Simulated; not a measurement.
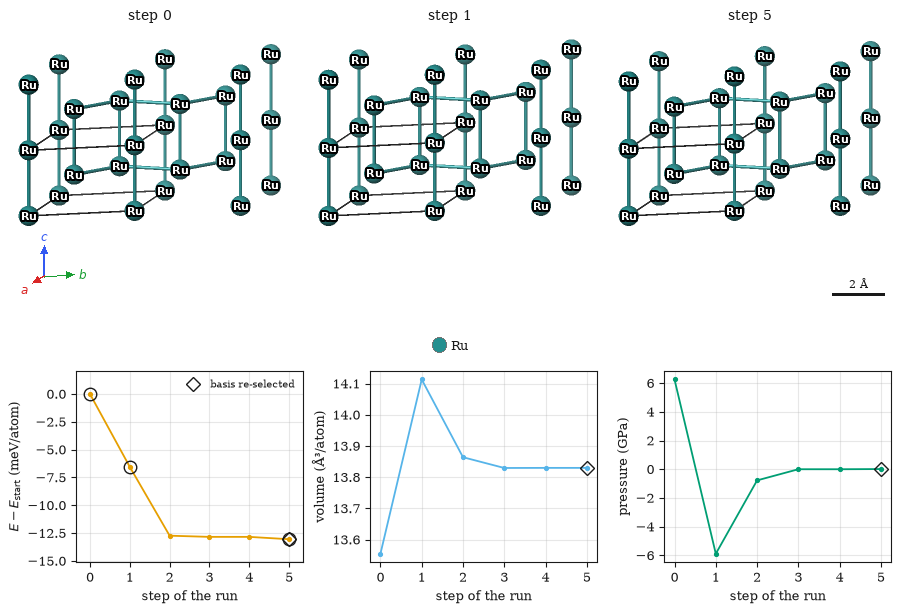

Frames of a relaxation of a crystal of Ru (a generated structure, set up in P6/mmm), marked on the history of the run. The picture is a ball-and-stick view of the cell of the calculation, repeated 1 × 2 × 2 with one cell outlined, seen slightly off an axis.

Phase: omega (AlB2-type).

Theory: DFT, r2SCAN, plane waves (500 eV) with PAW, scalar-relativistic. (plane-wave cutoff 500 eV; k-point mesh 9 × 9 × 12; occupations fermi dirac; smearing width 0.1 eV; no spin polarisation; cell and atoms relaxed; force threshold 0.01 eV/Å; at most 60 steps)

### Describe the path.

The atoms keep their places relative to the cell (all moves are under 0.005 Å). The drawn cell changes as follows: a = b 4.247 → 4.240 Å (−0.2 %), c 2.603 → 2.665 Å (+2.4 %); the volume changes by +2.0 %. Near-neighbour distances that change, for instance: Ru–Ru 2.603 → 2.665 Å, Ru–Ru 2.776 → 2.787 Å, Ru–Ru 2.452 → 2.448 Å. The space group stays P6/mmm (No. 191). Over 4 accepted moves (5 points after the start) the energy falls by 13.0 meV per atom. All forces vanish by symmetry, so only the cell relaxes. Pressure: 6.25 GPa at the start and 0.01 GPa at the end. The SCF was repeated once at an unchanged geometry on a basis and grid sized afresh for the cell, which shifted the energy by 0.2 meV per atom at most. Cost: 91 s on 1 thread of Intel(R) Xeon(R) Platinum 8259CL CPU @ 2.50GHz (Skylake/Cascade Lake) (shared host), peak memory 0.66 GiB. Energy changes below include the shifts from bases selected anew. From step 0 to 1: volume +4.1 %, energy −6.6 meV per atom. From step 1 to 5: volume −2.0 %, energy −6.5 meV per atom.
